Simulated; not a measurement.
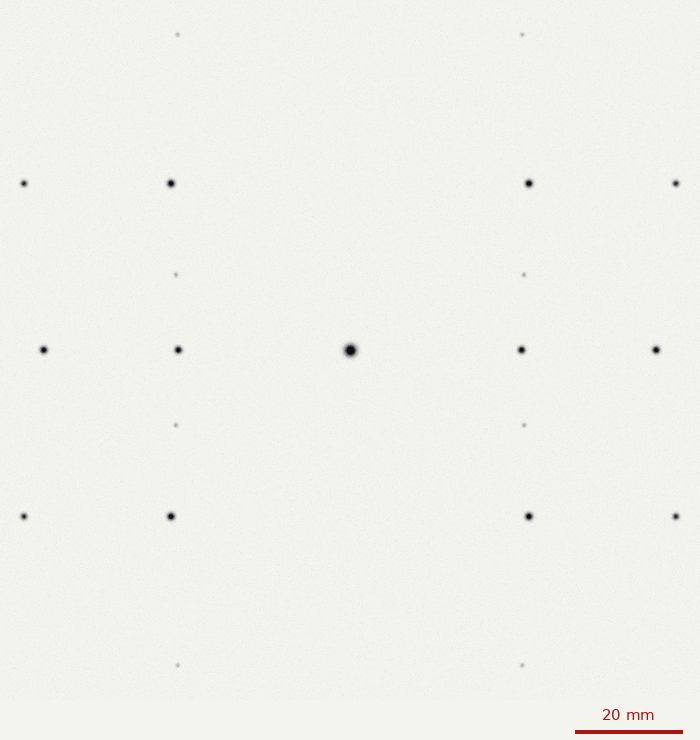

Simulated X-ray rotation photograph: Cu Kα radiation (λ = 1.5418 Å), cylindrical film of radius 57.3 mm unrolled, rotation axis vertical and normal to the beam, kinematic intensities without Lorentz or polarisation factors, the film spanning ±63° about the beam; spots down to d = 1.43 Å.

Question: What lattice repeat along the rotation axis do the layer lines give?

Answer: The first layer line lies 14.2 mm from the equator, so tan ν = 0.247, sin ν = 0.240 and the period is λ/sin ν = 6.43 Å. Further lines follow at 31.3, 59.3 mm.

The crystal is PW, space group P6_3/mmc (No. 194), a = 3.198 Å, c = 6.430 Å (hexagonal axes). Structure: the end point of a relaxation with the program, DFT PBEsol, scalar-relativistic, plane waves, PAW; the starting structure was generated, so it need not be a known form of this composition.

Question: About which axis was it rotated?

Answer: About [001], whose length in the conventional cell is 6.430 Å.

Cost: the PBEsol elastic-constant run behind this (4 atoms in its input) took 66 s on 4 threads (processor not recorded). The command was `dft run input.yaml --threads 4 --pin off --max-ram 4096MiB --backend cpu --events-out ev --progress --plain --runs-dir out`. The program was a development build.
